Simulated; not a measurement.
**C/hBN/Cu: a contact from a semiconductor to a metal**

Is C/hBN/Cu a contact for electrons or for holes? The semiconductor is C diamond(111), undoped, with its far face capped by hydrogen, and the metal is Cu fcc(111), with hBN sheets between them (three sheets in the relaxed core). After relaxation the nearest pair at the metal is Cu–N at 2.99 Å, along the normal, too long for a bond. The common net has a side of 2.51 Å, which strains the semiconductor by -0.6 %, the layer between by +0.0 % and the metal by -2.2 %, against typed lattice constants near PBE's. The first steps treat the bulk crystals alone.

Method: PBE+D3(BJ) DFT, plane waves, PAW files, in the first sound run; inputs show where later runs differ.

## 1. Set-up

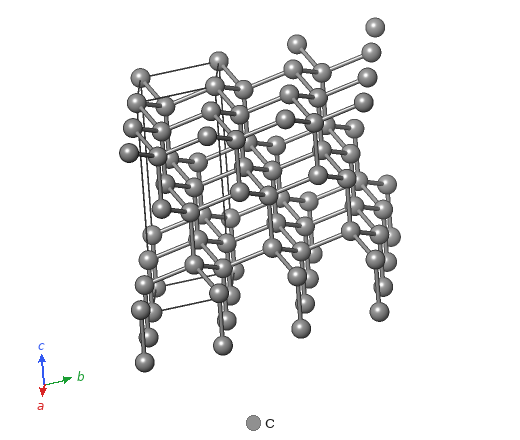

Start, viewed slightly off an axis; carbon grey. 3×3×1 cells are drawn. Bonds to atoms that aren't drawn are left out. Some periodic images of atoms are drawn too.

## 2. Layer spacing of the electrode, 6 atoms, electrode C diamond(111)

The electrode is held to the junction's net and relaxed along the normal; its spacing is used for the ideal lead layers.

input.yaml

```yaml
crystal:
  lattice:
    - [2.51, 0.0, 0.0]
    - [-1.255, 2.1737237635, 0.0]
    - [0.0, 0.0, 6.2080628731]
  atoms:
    - { symbol: C, position: [0.0, 0.0, 0.0] }
    - { symbol: C, position: [0.0, 0.0, 0.25] }
    - { symbol: C, position: [0.3333333333, 0.6666666667, 0.3333333333] }
    - { symbol: C, position: [0.3333333333, 0.6666666667, 0.5833333333] }
    - { symbol: C, position: [0.6666666667, 0.3333333333, 0.6666666667] }
    - { symbol: C, position: [0.6666666667, 0.3333333333, 0.9166666667] }
kpoints:
  mp_grid: { grid: [18, 18, 5] }
scf:
  occupations: { method: fermi_dirac, width: 0.1 }
  max_iter: 150
hamiltonian:
  xc: pbe
  dispersion: d3bj
relax:
  f_tol: 0.01
  max_steps: 40
  cell: { fix: [a, b, angles] }
```

On the command line:

```
dft run input.yaml --threads 4 --pin off --max-ram 12288MiB --backend cpu --events-out ev --progress --plain --runs-dir out
```

Numbers of over 12 decimals in the logs are rounded to 6 here.

The program printed:

```text
Engine: dft, aarch64-unknown-linux-gnu
Pseudopotentials: kind: paw
Pseudopotential: C, paw, valence charge 4, recommended cutoff 420 eV (normal), C.paw
Functional definition: PBE
  parameter kappa = 0.804
  parameter beta = 0.066725
  exchange = pbe_x(kappa = kappa, mu = beta*pi^2/3)
  correlation = pbe_c(beta = beta)
Crystal: 6 atoms, lattice volume = 33.871 Å³
Basis set: ecut = 420 eV, 675 PW (Γ), exchange–correlation on 36×36×90 points (8 copies of the dense FFT grid, shifted against one another)
Bands: 18, of which v1, the nominal top of the filled ones, is band 12 counted from 1 (11 counted from 0)
Symmetry: 36 space group operations
Space group: R-3m (ITA 166), of the structure as read, at distance tolerance 3.2e-5 Å
k-points: 165 of 1620
Non-local potential: C, projectors of the file, l = 0: 2, l = 1: 2, l = 2: 1
PAW form: soft (Blöchl's): semilocal exchange-correlation on the pseudo side does not see the compensation charge
PAW one-centre angular grid: C, 110 points (default); XC on 64 Gauss nodes
Initial density: superposition of atomic densities (neutral atoms: chi_scale 0, normalization atom), corrected by the library's trained network
Initial wavefunctions: pseudopotential atomic-orbital guess
Functional: x = pbe(κ = 0.804, μ = 0.219515), c = pbe(β = 0.066725)
SCF iter   1: F=—  HF=-1505.989296 eV  |F-HF|=—  |Δ(HF+E_count)|=         —  Δρ=1.79e-3  dr2=2.70e-4  ethr=1.77e-3  ⟨swp⟩=5.4  Hψ=14854  notcnv=0
preconditioner: auto → none  [insulator: Δε(μ)=4.179 eV  Ē_g=17.153 eV  σ=0.100 eV  W_gap=1.00  n_scr=4 (ndim 8)  ℏωp=31.3 eV  f_vac=0.000  D(μ)=0.00/eV (n_scr^D=0)  ε∞_Penn≈4.3]
SCF iter   2: F=—  HF=-1505.989351 eV  |F-HF|=—  |Δ(HF+E_count)|=   5.48e-5  Δρ=8.62e-4  dr2=5.03e-5  ethr=1.12e-6  ⟨swp⟩=2.3  Hψ=6165  notcnv=0
SCF iter   3: F=—  HF=-1505.989520 eV  |F-HF|=—  |Δ(HF+E_count)|=   1.69e-4  Δρ=8.72e-5  dr2=5.04e-7  ethr=2.09e-7  ⟨swp⟩=2.1  Hψ=4527  notcnv=0
iter 4 did not close the SCF: its close was put off for the readings that it lacked (scf_convergence_deferred on its scf_iter line)
SCF iter   4: F=-1505.989522 eV  HF=-1505.989522 eV  |F-HF|=3.81e-9  |Δ(HF+E_count)|=   1.69e-6  Δρ=4.96e-6  dr2=2.10e-9  ethr=2.10e-9  ⟨swp⟩=2.0  Hψ=4690  notcnv=0
iter 5 did not close the SCF: its close was put off for the readings that it lacked (scf_convergence_deferred on its scf_iter line)
SCF iter   5: F=-1505.989522 eV  HF=-1505.989522 eV  |F-HF|=4.33e-10  |Δ(HF+E_count)|=   3.46e-9  Δρ=1.19e-6  dr2=1.27e-10  ethr=8.76e-12  ⟨swp⟩=2.0  Hψ=4574  notcnv=0
SCF iter   6: F=-1505.989522 eV  HF=-1505.989522 eV  |F-HF|=0.00e0  |Δ(HF+E_count)|=  4.73e-10  Δρ=7.33e-8  dr2=5.95e-13  ethr=1.00e-12  ⟨swp⟩=1.0  Hψ=7942  notcnv=0
SCF 1 converged in 6 iterations: F = -1505.989522 eV  dr2 = 5.95e-13
  greatest PAW one-centre occupation: 0.645 electrons in one spin orbital (limit 2), on the C atom at site 5 (counted from 0), in its partial waves of l = 0
relax step   1: F+E_penalty+E_count = -1505.98952191 eV  Δ(F+E_penalty+E_count) = +0.000e0 eV  max|allowed force component| = 2.982e-2 eV/Å  Δτ_max = 0.0000 Å  P = -1.525 GPa  Ω = 33.871 Å³  fix = [a, b, alpha, beta, gamma]  reactions: a +2.154, b +2.154 GPa  (6 SCF iters, dr2 threshold 1.00e-7 eV, accepted)
Crystal: 6 atoms, lattice volume = 33.659 Å³
Initial density: handed on by an earlier stage of this run
Initial wavefunctions: those handed on with the density
iter 1 solved again at ethr=3.91e-6 eV; its pass at ethr=3.10e-3 eV (dr2=9.39e-4 eV) is discarded
SCF iter   1: F=—  HF=-1505.997249 eV  |F-HF|=—  |Δ(HF+E_count)|=         —  Δρ=1.98e-3  dr2=9.14e-4  ethr=3.91e-6  ⟨swp⟩=2.2  Hψ=18772  notcnv=0
preconditioner: auto → none  [insulator: Δε(μ)=4.147 eV  Ē_g=17.226 eV  σ=0.100 eV  W_gap=1.00  n_scr=4 (ndim 8)  ℏωp=31.4 eV  f_vac=0.000  D(μ)=0.00/eV (n_scr^D=0)  ε∞_Penn≈4.3]
SCF iter   2: F=—  HF=-1505.997004 eV  |F-HF|=—  |Δ(HF+E_count)|=   2.44e-4  Δρ=8.15e-4  dr2=1.43e-4  ethr=3.81e-6  ⟨swp⟩=2.0  Hψ=4483  notcnv=0
SCF iter   3: F=—  HF=-1505.996974 eV  |F-HF|=—  |Δ(HF+E_count)|=   3.04e-5  Δρ=7.53e-5  dr2=5.19e-7  ethr=5.95e-7  ⟨swp⟩=2.7  Hψ=5141  notcnv=0
iter 4 did not close the SCF: its close was put off for the readings that it lacked (scf_convergence_deferred on its scf_iter line)
SCF iter   4: F=-1505.996974 eV  HF=-1505.996974 eV  |F-HF|=2.16e-9  |Δ(HF+E_count)|=   6.85e-7  Δρ=3.03e-6  dr2=1.03e-9  ethr=2.16e-9  ⟨swp⟩=2.2  Hψ=4655  notcnv=0
iter 5 did not close the SCF: its close was put off for the readings that it lacked (scf_convergence_deferred on its scf_iter line)
SCF iter   5: F=-1505.996974 eV  HF=-1505.996974 eV  |F-HF|=4.02e-11  |Δ(HF+E_count)|=   2.47e-9  Δρ=4.71e-7  dr2=1.93e-11  ethr=4.28e-12  ⟨swp⟩=2.0  Hψ=4912  notcnv=0
SCF iter   6: F=-1505.996974 eV  HF=-1505.996974 eV  |F-HF|=1.36e-12  |Δ(HF+E_count)|=  4.59e-11  Δρ=2.55e-8  dr2=1.35e-13  ethr=1.00e-12  ⟨swp⟩=1.0  Hψ=6600  notcnv=0
SCF 2 converged in 6 iterations: F = -1505.996974 eV  dr2 = 1.35e-13
  greatest PAW one-centre occupation: 0.646 electrons in one spin orbital (limit 2), on the C atom at site 5 (counted from 0), in its partial waves of l = 0
relax step   2: F+E_penalty+E_count = -1505.99697444 eV  Δ(F+E_penalty+E_count) = -7.453e-3 eV  max|allowed force component| = 1.337e-1 eV/Å  Δτ_max = 0.0016 Å  P = +1.278 GPa  Ω = 33.659 Å³  energy of the carried Pulay correction = +1.377e-3 eV  fix = [a, b, alpha, beta, gamma]  reactions: a +2.654, b +2.654 GPa  (6 SCF iters, dr2 threshold 6.00e-7 eV, accepted)
Crystal: 6 atoms, lattice volume = 33.635 Å³
iter 1 solved again at ethr=1.87e-7 eV; its pass at ethr=3.10e-3 eV (dr2=4.49e-5 eV) is discarded
SCF iter   1: F=—  HF=-1505.997793 eV  |F-HF|=—  |Δ(HF+E_count)|=         —  Δρ=4.95e-4  dr2=4.59e-5  ethr=1.87e-7  ⟨swp⟩=2.2  Hψ=17811  notcnv=0
preconditioner: auto → none  [insulator: Δε(μ)=4.167 eV  Ē_g=17.234 eV  σ=0.100 eV  W_gap=1.00  n_scr=4 (ndim 8)  ℏωp=31.4 eV  f_vac=0.000  D(μ)=0.00/eV (n_scr^D=0)  ε∞_Penn≈4.3]
SCF iter   2: F=—  HF=-1505.997772 eV  |F-HF|=—  |Δ(HF+E_count)|=   2.15e-5  Δρ=2.00e-4  dr2=6.43e-6  ethr=1.87e-7  ⟨swp⟩=2.2  Hψ=4785  notcnv=0
iter 3 did not close the SCF: its close was put off for the readings that it lacked (scf_convergence_deferred on its scf_iter line)
SCF iter   3: F=-1505.997770 eV  HF=-1505.997770 eV  |F-HF|=2.46e-8  |Δ(HF+E_count)|=   1.43e-6  Δρ=2.15e-5  dr2=5.01e-8  ethr=2.68e-8  ⟨swp⟩=2.6  Hψ=4879  notcnv=0
iter 4 did not close the SCF: its close was put off for the readings that it lacked (scf_convergence_deferred on its scf_iter line)
SCF iter   4: F=-1505.997770 eV  HF=-1505.997770 eV  |F-HF|=8.07e-11  |Δ(HF+E_count)|=   2.64e-8  Δρ=7.47e-7  dr2=6.33e-11  ethr=2.09e-10  ⟨swp⟩=2.3  Hψ=4759  notcnv=0
iter 5 did not close the SCF: its close was put off for the readings that it lacked (scf_convergence_deferred on its scf_iter line)
SCF iter   5: F=-1505.997770 eV  HF=-1505.997770 eV  |F-HF|=3.18e-12  |Δ(HF+E_count)|=  8.96e-11  Δρ=1.18e-7  dr2=1.33e-12  ethr=1.00e-12  ⟨swp⟩=2.2  Hψ=4709  notcnv=0
SCF iter   6: F=-1505.997770 eV  HF=-1505.997770 eV  |F-HF|=0.00e0  |Δ(HF+E_count)|=  3.18e-12  Δρ=4.75e-9  dr2=5.51e-15  ethr=1.00e-12  ⟨swp⟩=1.0  Hψ=6600  notcnv=0
SCF 3 converged in 6 iterations: F = -1505.997770 eV  dr2 = 5.51e-15
relax step   3: F+E_penalty+E_count = -1505.99777039 eV  Δ(F+E_penalty+E_count) = -7.959e-4 eV  max|allowed force component| = 7.347e-2 eV/Å  Δτ_max = 0.0008 Å  P = +1.599 GPa  Ω = 33.635 Å³  energy of the carried Pulay correction = +1.537e-3 eV  fix = [a, b, alpha, beta, gamma]  reactions: a +2.654, b +2.654 GPa  (6 SCF iters, dr2 threshold 6.00e-7 eV, accepted)
[...]
relax step   4: F+E_penalty+E_count = -1505.99807848 eV  Δ(F+E_penalty+E_count) = -3.081e-4 eV  max|allowed force component| = 3.652e-4 eV/Å  Δτ_max = 0.0010 Å  P = +1.754 GPa  Ω = 33.623 Å³  energy of the carried Pulay correction = +1.614e-3 eV  fix = [a, b, alpha, beta, gamma]  reactions: a +2.619, b +2.619 GPa  (6 SCF iters, dr2 threshold 6.00e-7 eV, accepted)
[...]
relax step   5: F+E_penalty+E_count = -1505.99665625 eV  Δ(F+E_penalty+E_count) = +1.422e-3 eV  max|allowed force component| = 2.763e-4 eV/Å  Δτ_max = 0.0000 Å  P = +1.679 GPa  Ω = 33.623 Å³  fix = [a, b, alpha, beta, gamma]  reactions: a +2.575, b +2.575 GPa  stress off target by 1.12e-1 GPa on what of the cell is left free  SCF on the basis re-selected at this cell (its energy is not comparable with the rows above)  (8 SCF iters)
[...]
relax step   6: F+E_penalty+E_count = -1505.99667698 eV  Δ(F+E_penalty+E_count) = -2.073e-5 eV  max|allowed force component| = 2.964e-5 eV/Å  Δτ_max = 0.0000 Å  P = +1.720 GPa  Ω = 33.620 Å³  energy of the carried Pulay correction = +1.966e-5 eV  fix = [a, b, alpha, beta, gamma]  reactions: a +2.581, b +2.581 GPa  (7 SCF iters, dr2 threshold 3.15e-8 eV, accepted)
iter 1 solved again at ethr=5.43e-9 eV; its pass at ethr=3.10e-3 eV (dr2=1.30e-6 eV) is discarded
SCF iter   1: F=—  HF=-1505.996632 eV  |F-HF|=—  |Δ(HF+E_count)|=         —  Δρ=3.50e-6  dr2=5.72e-10  ethr=5.43e-9  ⟨swp⟩=3.9  Hψ=23693  notcnv=0
SCF iter   2: F=—  HF=-1505.996626 eV  |F-HF|=—  |Δ(HF+E_count)|=   6.42e-6  Δρ=1.68e-6  dr2=1.16e-10  ethr=2.38e-12  ⟨swp⟩=2.8  Hψ=5376  notcnv=0
iter 3 did not close the SCF: its close was put off for the readings that it lacked (scf_convergence_deferred on its scf_iter line)
SCF iter   3: F=-1505.996626 eV  HF=-1505.996626 eV  |F-HF|=8.64e-12  |Δ(HF+E_count)|=  3.37e-10  Δρ=2.85e-7  dr2=3.71e-12  ethr=1.00e-12  ⟨swp⟩=2.0  Hψ=4791  notcnv=0
iter 4 did not close the SCF: its close was put off for the readings that it lacked (scf_convergence_deferred on its scf_iter line)
SCF iter   4: F=-1505.996626 eV  HF=-1505.996626 eV  |F-HF|=2.27e-13  |Δ(HF+E_count)|=  9.32e-12  Δρ=3.25e-8  dr2=1.63e-13  ethr=1.00e-12  ⟨swp⟩=1.0  Hψ=2970  notcnv=0
iter 5 did not close the SCF: its close was put off for the readings that it lacked (scf_convergence_deferred on its scf_iter line)
SCF iter   5: F=-1505.996626 eV  HF=-1505.996626 eV  |F-HF|=4.55e-13  |Δ(HF+E_count)|=  2.27e-13  Δρ=4.11e-9  dr2=1.98e-15  ethr=1.00e-12  ⟨swp⟩=1.0  Hψ=2970  notcnv=0
iter 6 did not close the SCF: its close was put off for the readings that it lacked (scf_convergence_deferred on its scf_iter line)
SCF iter   6: F=-1505.996626 eV  HF=-1505.996626 eV  |F-HF|=4.55e-13  |Δ(HF+E_count)|=  4.55e-13  Δρ=3.38e-10  dr2=1.21e-17  ethr=1.00e-12  ⟨swp⟩=1.0  Hψ=2970  notcnv=0
SCF iter   7: F=-1505.996626 eV  HF=-1505.996626 eV  |F-HF|=2.27e-13  |Δ(HF+E_count)|=  9.09e-13  Δρ=8.17e-11  dr2=8.02e-19  ethr=1.00e-12  ⟨swp⟩=1.5  Hψ=6726  notcnv=0
SCF 7 converged in 7 iterations: F = -1505.996626 eV  dr2 = 8.02e-19
relax step   7: F+E_penalty+E_count = -1505.99662567 eV  Δ(F+E_penalty+E_count) = +5.131e-5 eV  max|allowed force component| = 3.722e-5 eV/Å  Δτ_max = 0.0000 Å  P = +1.719 GPa  Ω = 33.620 Å³  fix = [a, b, alpha, beta, gamma]  reactions: a +2.581, b +2.581 GPa  stress off target by 4.35e-3 GPa on what of the cell is left free  SCF on the basis re-selected at this cell (its energy is not comparable with the rows above)  (7 SCF iters)
basis re-selected at this cell: Δ(F+E_penalty+E_count) = +5.131e-5 eV, ΔP = -0.001 GPa vs the last step (what re-selecting the basis moved, of the pressure what is left beyond the Pulay correction that the steps carried, after the strain that the cell walked since its last selection, with what the two solves' SCF thresholds leave and, on support functions, any second-order correction that the steps lacked; it is no m [...]
SCF converged after 7 iterations
Free energy (F): -1505.996626 eV
Harris-Foulkes:  -1505.996626 eV  (|F-HF|=2.27e-13)
Internal energy: -1505.996626 eV  (E = F + TS)
E sigma→0 (E₀):  -1505.996626 eV
Fermi energy:    15.608485 eV
--- Per-component energies (eV) ---
  E_band       = 107.603991
  E_kinetic    = 556.134542
  E_local      = -364.543493  (includes V_loc(G=0)·N_el)
  E_nonlocal   = 160.399285
  E_hartree    = 79.797996
  E_xc         = -292.949558
  E_vxc        = -363.732301  (∫ρ·V_xc dr)
  E_paw        = -595.552774  (= ΣΔE_a)
  E_vpaw       = -40.250082  (= ΣTr[D̂ρ^β])
  E_aug_tail   = 0.000048  (compensation charges beyond the density's cutoff)
  E_ewald      = -1048.120703
  E_disp       = -1.161969  (pairwise vdW)
  E_smearing   = -0.000000  (= −TS)
  E_closure    = -0.000000  (closes the sum)
  Σ components = -1505.996626   (vs F -1505.996626, Δ=0.00e0)
--- Forces (eV/Å), atoms counted from 1 ---
  atom   1  C     -0.00000000     0.00000000     0.00003722
  atom   2  C     -0.00000000    -0.00000000    -0.00003722
  atom   3  C     -0.00000000     0.00000000     0.00003722
  atom   4  C      0.00000000    -0.00000000    -0.00003722
  atom   5  C     -0.00000000     0.00000000     0.00003722
  atom   6  C      0.00000000    -0.00000000    -0.00003722
  max |Σ_I F_I| component: 3.70e-17 eV/Å
--- Stress (GPa, compression-positive) ---
        2.580532      -0.000000       0.000000
       -0.000000       2.580532       0.000000
        0.000000       0.000000      -0.004346
  P = ⅓ Tr σ = 1.7189 GPa (17.189 kbar)
--- Relaxed structure (5 steps of the walk, 5 accepted, 2 SCFs on fresh bases) ---
  F+E_penalty+E_count = -1505.99662567 eV   max|allowed force component| = 3.722e-5 eV/Å   (the final SCF, on the basis selected at the relaxed cell)
  cell:  # Å, volume = 33.6200 Å³
    - [2.510000, 0, 0]
    - [-1.255000, 2.173724, 0]
    - [0, 0, 6.161966]
  atoms:
    - { symbol: C, position: [0, 0, 1.919021804426229e-5] }
    - { symbol: C, position: [0, 0, 0.249981] }
    - { symbol: C, position: [0.333333, 0.666667, 0.333353] }
    - { symbol: C, position: [0.333333, 0.666667, 0.583314] }
    - { symbol: C, position: [0.666667, 0.333333, 0.666686] }
    - { symbol: C, position: [0.666667, 0.333333, 0.916647] }
```

Wall time 9.9 s (4 threads of Arm Neoverse V1, shared host); peak memory 0.35 GiB.

The steps of the relaxation:

```csv
step,energy less that of the first step (eV),largest force component (eV/Å),pressure (GPa),volume (Å³)
1,0.0000,0.0298,-1.53,33.87
2,-0.0075,0.1337,1.28,33.66
3,-0.0082,0.0735,1.60,33.63
4,-0.0086,0.0004,1.75,33.62
5*,-0.0071,0.0003,1.68,33.62
6,-0.0072,0.0000,1.72,33.62
7*,-0.0071,0.0000,1.72,33.62
```

Relaxation steps marked * repeat the geometry before them on a plane-wave basis chosen anew for their cell, so energy and pressure can jump there.

The run keeps the 36 symmetry operations that it works with, so distortions that break them were not tested.

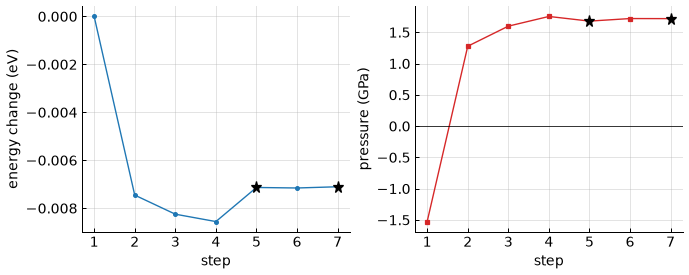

Energy and pressure along the relaxation. Stars mark steps on a basis chosen anew.

```csv
cell as run,before,after,change
a (Å),2.510,2.510,+0.0 %
b (Å),2.510,2.510,+0.0 %
c (Å),6.208,6.162,-0.7 %
volume (Å³/atom),5.65,5.60,-0.7 %
```

Final coordinates:

```xyz
6
Lattice="2.5100 0.0000 0.0000 -1.2550 2.1737 0.0000 0.0000 0.0000 6.1620" Properties=species:S:1:pos:R:3 pbc="T T T"
C     0.0000    0.0000    0.0001
C     0.0000    0.0000    1.5404
C     0.0000    1.4491    2.0541
C     0.0000    1.4491    3.5944
C     1.2550    0.7246    4.1081
C     1.2550    0.7246    5.6484
```

Numbers from this step:

```yaml
free_energy: -1505.9966 eV
fermi_energy: 15.61 eV
pressure: 1.719 GPa
```

The relaxation ends with a largest force component of 3.7e-5 eV/Å.

[end of part 1 of 6]

[Logs are printed without paths, hosts, clocks, repeated set-up lines and the standing remarks that a program may print on its own settings, such as how far it seeks lower states.]

[Hosts, paths, dates, database ids (printed as entryN), source tags and the programs' standing remarks are cut or masked in the printed files.]
